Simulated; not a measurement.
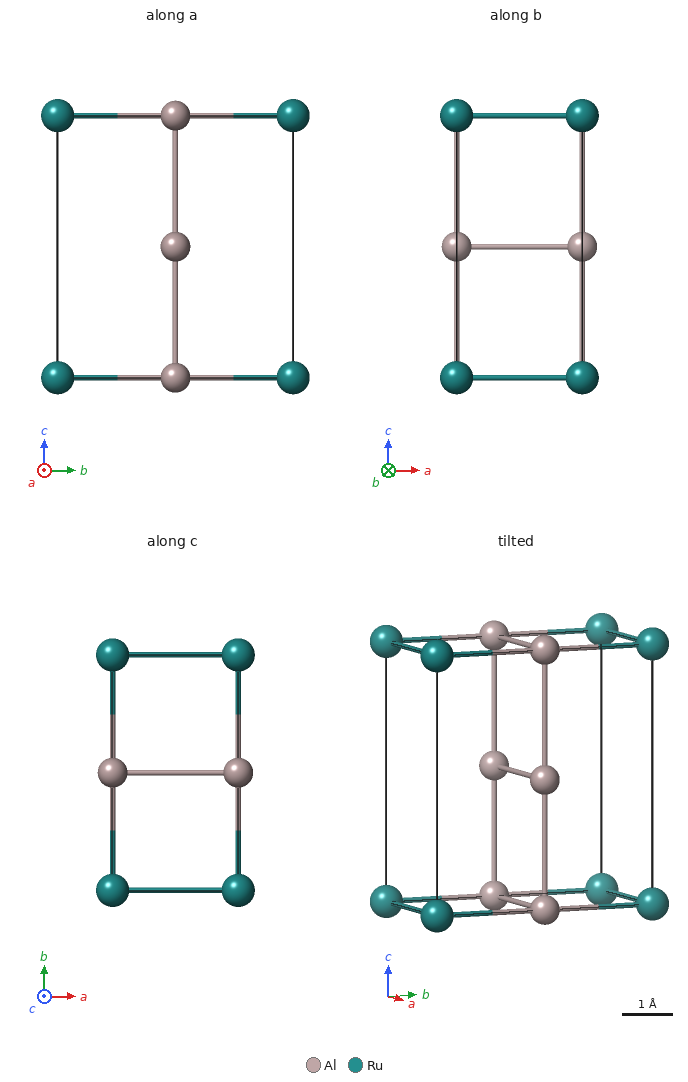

Structure drawing (ball-and-stick), viewed along the a axis, along the b axis, along the c axis and slightly off an axis. The conventional unit cell is drawn as a box.

Lattice parameters: a = 2.536 Å, b = 4.751 Å, c = 5.289 Å, α = 90.00°, β = 90.00°, γ = 90.00°. Put a along x and b in the xy plane.

**Express the structure as a POSCAR file.**

```
Al Ru
1.0
     2.536    0.000    0.000
     0.000    4.751    0.000
     0.000    0.000    5.289
Al Ru
2 1
Direct
  0.0000 0.5000 0.5000
  0.0000 0.5000 0.0000
  0.0000 0.0000 0.0000
```

The initial geometry was a random cell made by a generator, so it need not be a real form of the compound. It is drawn as it came out of a relaxation with DFT PBE, scalar-relativistic, plane waves, PAW.

Time and hardware: the PBE cell relaxation behind this (3 atoms in its input) took 53 s of wall time on one thread of Intel Xeon Platinum 8259CL (Skylake/Cascade Lake), with a peak memory of 0.66 GiB. The host was shared with other jobs. The program was a development build.
